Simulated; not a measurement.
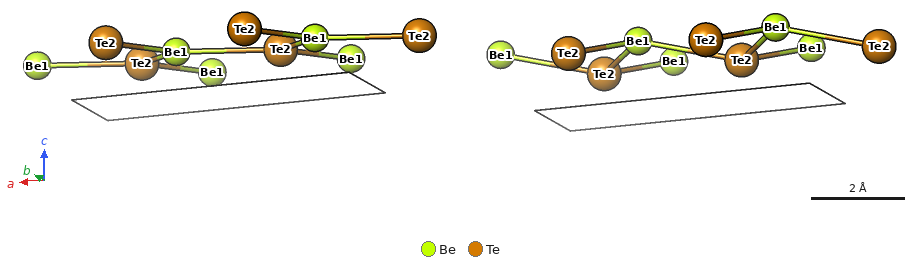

Two geometries of a slab of composition BeTe, drawn at one scale. One is the start of a relaxation, the other its converged end. The picture is a ball-and-stick view of the 2 × 1 repeat of the cell, outlined in the plane, without the vacuum, seen from a free direction.

The calculation used an electronic-structure code, DFT PBE+D3(BJ), scalar-relativistic, plane waves, PAW. (plane-wave cutoff 420 eV; k-point mesh 9 × 9 × 1; occupations gaussian; smearing width 0.02 eV; no spin polarisation; cell and atoms relaxed; force threshold 0.005 eV/Å; at most 80 steps)

Q: Which one is relaxed?

A: The left one is the relaxed one. Over 4 accepted moves (5 points after the start) the energy falls by 44.5 meV per cell of the calculation. Largest force component: 0.3 eV/Å at the start, 0.0001 eV/Å at the end. At 1 point the geometry stayed and the basis and grid were re-selected for the new cell (energy shift of 0.1 meV per cell of the calculation at most each time). The largest moves relative to the cell and the layer's centre, 0.23 Å, are those of Be1 and Te2. Be1 goes along the normal (−c). By element the largest moves are Be 0.23 Å, Te 0.23 Å. In the plane the drawn cell goes a 7.942 → 8.017 Å (+0.9 %), b 3.971 → 4.009 Å (+0.9 %). Among the contacts that change: Be1–Te2 2.340 → 2.314 Å. Among the angles between lasting bonds that change: Te2–Be1–Te2 116.1° → 120.0°, Be1–Te2–Be1 116.1° → 120.0°. The run took roughly 60 core-seconds on a shared host.
